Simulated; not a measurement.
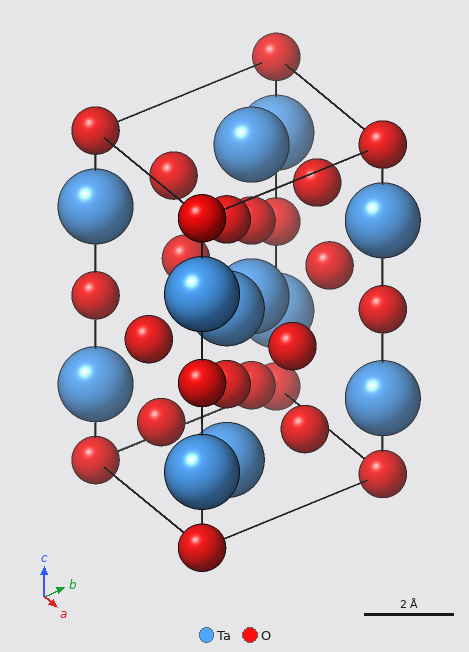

This spheres-only model is shown from a general direction. The edges of the conventional unit cell are marked.

Ta2O5, space group R-3m (No. 166), a = 6.57 Å, b = 6.57 Å, c = 7.88 Å, α = 90.00°, β = 90.00°, γ = 120.00°.

The numbers come from DFT PBE, scalar-relativistic, plane waves, PAW, using plane waves up to 420 eV, k-points about 0.23 Å⁻¹ apart, Gaussian smearing of 0.02 eV, no spin polarisation.

Question: Predict the gap.

Answer: A semiconductor at this level, with a gap of 0.67 eV on the k-mesh (the true edges may lie between mesh points, so the gap can be somewhat smaller).

The model was built from a random cell made by a generator, so it need not be a real form of the compound. The picture shows the end point of a geometry optimisation with the program, DFT PBE, scalar-relativistic, plane waves, PAW.

Timing: the PBE cell relaxation behind this (7 atoms in its input) took 53 s of wall time on one thread of Intel Xeon at 2.5 GHz (Skylake/Cascade Lake), with a peak memory of 0.43 GiB. The host was shared, so the time is rough. The program was a development build.
